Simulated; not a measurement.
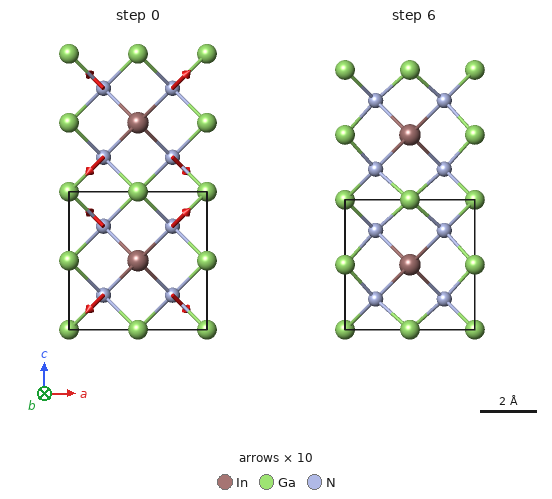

The structure of crystalline InGa$_{3}$N$_{4}$ (a generated structure, set up in P-43m) (coarse preliminary run) before (left) and after (right) a relaxation, at one scale. The red arrows give the displacements (the part carried along by the change of the cell is left out), magnified 10 times.

Style: ball-and-stick. Shown: the cell of the calculation, repeated 1 × 1 × 2 with one cell outlined, along the b axis.

All numbers below come from DFT PBE, scalar-relativistic, plane waves, PAW. (plane-wave cutoff 420 eV; k-point mesh 4 × 4 × 4; occupations gaussian; smearing width 0.1 eV; no spin polarisation; cell and atoms relaxed; force threshold 0.04 eV/Å; at most 70 steps)

Summarise the run.

The largest moves relative to the cell, 0.11 Å, are those of N atoms. Ga and In stay in place. The drawn cell changes as follows: a = b = c 4.964 → 4.673 Å (−5.8 %); the volume changes by −16.5 %. Near-neighbour distances that change, for instance: Ga–N 2.149 → 1.988 Å, In–N 2.149 → 2.138 Å. Among the angles between lasting bonds that change: N–Ga–N 109.5° → 103.2°, N–Ga–N 109.5° → 112.7°, In–N–Ga 109.5° → 106.4°. The space group stays P-43m (No. 215). Over 4 accepted moves (6 points after the start) the energy falls by 216 meV per atom. Largest force component: 0.95 eV/Å at the start, under 0.0001 eV/Å at the end. The pressure goes from −16.93 to −0.03 GPa. The SCF was repeated twice at an unchanged geometry on a basis and grid sized afresh for the cell, which shifted the energy by 3.1 meV per atom at most.

Timing: the PBE cell relaxation behind this (8 atoms in its input) took 32 s (wall time) on one thread of Intel Xeon Platinum 8259CL (Skylake/Cascade Lake), with a peak memory of 0.44 GiB. Command: `dft run input.yaml --threads 1 --pin off --max-ram 2560MiB --backend cpu --events-out ev --progress --plain --runs-dir out`. The host was shared, so the time is rough. The program was a development build.
